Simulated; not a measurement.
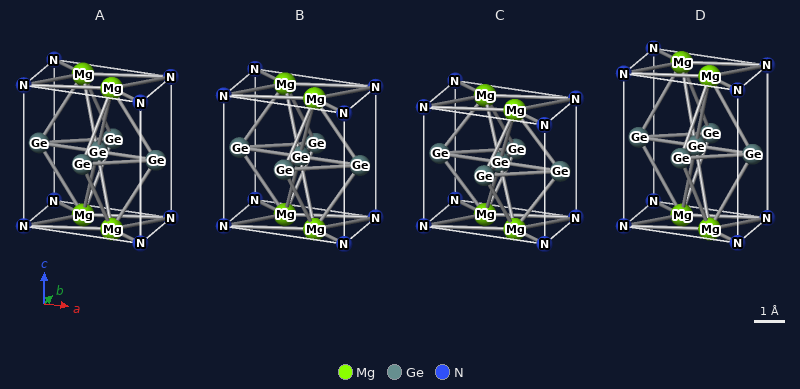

4 geometries from one relaxation of crystalline Mg2Ge3N (a generated structure, set up in P6/mmm) (coarse preliminary run), in shuffled order. Style: ball-and-stick. Shown: the cell of the calculation, slightly off an axis.

These are results of DFT PBE, scalar-relativistic, plane waves, PAW, not measurements. Settings: plane-wave cutoff 420 eV; k-point mesh 6 × 6 × 4; occupations gaussian; smearing width 0.1 eV; no spin polarisation; cell and atoms relaxed; force threshold 0.04 eV/Å; at most 70 steps.

> Put them in the order of the run, from the start to the converged end.

C, B, A, D. They are steps 0, 2, 4, 9, at +247 meV per atom, +69.7 meV per atom, +26.0 meV per atom relative to the last. The atoms keep their places relative to the cell (all moves are under 0.005 Å). Cell: a = b 5.405 → 5.098 Å (−5.7 %), c 4.059 → 5.208 Å (+28.3 %). Volume +14.1 %. Near-neighbour distances that change, for instance: Ge–Mg 2.560 → 2.991 Å, Mg–N 3.121 → 2.943 Å, Ge–Ge 2.703 → 2.549 Å. Bond angles that change, for instance: Ge–Mg–Ge 104.9° → 121.1°, Ge–Mg–Ge 144.5° → 151.5°. The space group stays P6/mmm (No. 191). After 7 accepted moves (9 points after the start) the energy has fallen by 247 meV per atom. All forces vanish by symmetry, so only the cell relaxes. Pressure: 12.11 GPa at the start and −0.22 GPa at the end. At 2 points the geometry stayed and the basis and grid were re-selected for the new cell (energy shift of 14.9 meV per atom at most each time). The run took 2.2 min on 1 thread of Intel(R) Xeon(R) Processor @ 2.50GHz (Skylake/Cascade Lake), on a shared host, peak memory 0.45 GiB.

Limits of the set-up: the k-point mesh may be coarse for a cell with partly filled bands.
